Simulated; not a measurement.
**WSe: density, localisation and related maps**

```cif
data_structure
_symmetry_space_group_name_H-M 'P 1'
_symmetry_Int_Tables_number 1
_cell_length_a 5.5828
_cell_length_b 5.2939
_cell_length_c 15.5066
_cell_angle_alpha 90.000
_cell_angle_beta 93.552
_cell_angle_gamma 90.000
_cell_volume 457.41
loop_
_atom_site_label
_atom_site_type_symbol
_atom_site_fract_x
_atom_site_fract_y
_atom_site_fract_z
_atom_site_occupancy
W1 W 0.22130 0.50000 0.40565 1
W2 W 0.72130 0.00000 0.40565 1
W3 W 0.27870 0.00000 0.59435 1
W4 W 0.77870 0.50000 0.59435 1
Se1 Se 0.23790 0.00000 0.43450 1
Se2 Se 0.73790 0.50000 0.43450 1
Se3 Se 0.26210 0.50000 0.56550 1
Se4 Se 0.76210 0.00000 0.56550 1
```

Space group C2/m; built by placing these elements on a known structure type; not relaxed (largest force 0.5 eV/Å); computed pressure about −6 GPa in this cell.

Level of theory: DFT, PAW plane waves, r2SCAN.

Core electrons are frozen (PAW), and the valence fields are smoothed inside the atomic spheres.

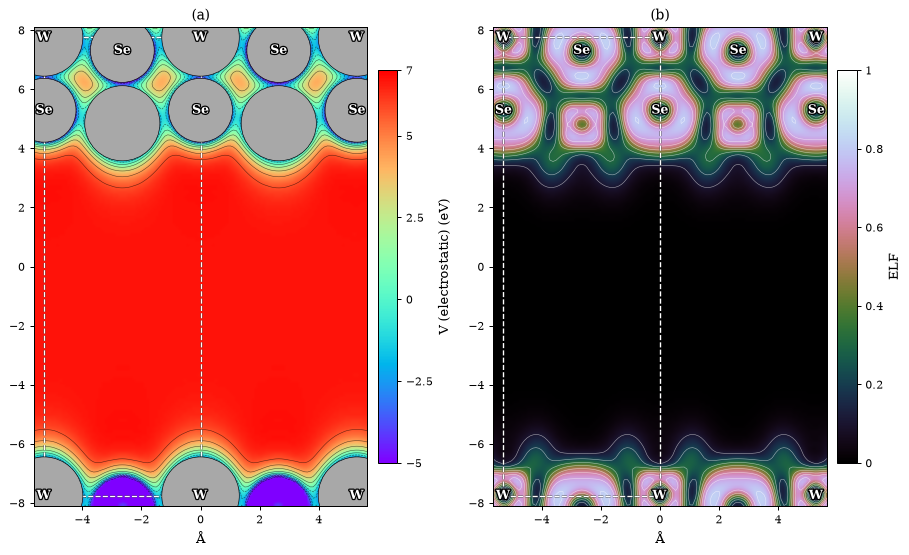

Figure 1. (a) electrostatic potential (local pseudopotential plus Hartree) felt by an electron; (b) ELF on the (100) plane of the conventional cell. Grey discs cover the atomic cores in the potential map.

Read the bonding off the picture.

- The plane passes through W and Se nuclei.
- Atoms just off the plane (W, 0.3 Å away) can leave unmarked features too.
- W–Se (2.48 Å): the ELF is about 0.50 at the midpoint.
- W–Se (2.69 Å): the ELF is about 0.40 at the midpoint.
- The features right at W lie inside the PAW spheres, where the map follows smoothed inner orbitals and isn't to be read closely.
- Outside the cores the potential energy rises away from the atoms and is highest about 2.8 Å from the nearest atoms; its zero is arbitrary.

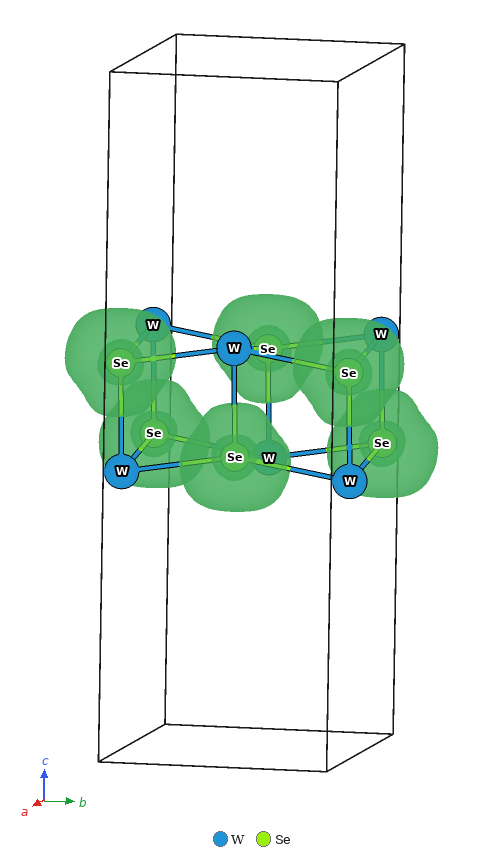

Figure 2. Isosurface of the ELF at 0.6 (green), seen slightly off an axis. Core shells are left out. Sticks mark near contacts.

Where are the electrons localised?

The ELF exceeds this value in four regions wrapped around Se (the valence shell of each), counted in one cell of 8 atoms. Any copies at cell faces, edges or corners count once.

How much charge does the calculation move between the atoms?

Electrons move from W towards Se. Bader charges: W +0.86 and Se −0.86 e.

Does the calculation make it a metal, or give it a gap?

It has no gap at the Fermi level in this calculation; for some compounds with open d or f shells that is a failure of the functional, or of the magnetic order tried, and not a property.

Cost: the run behind this (4 atoms in its input) needed 4.6 min on one thread (processor not recorded). The program was a development build.
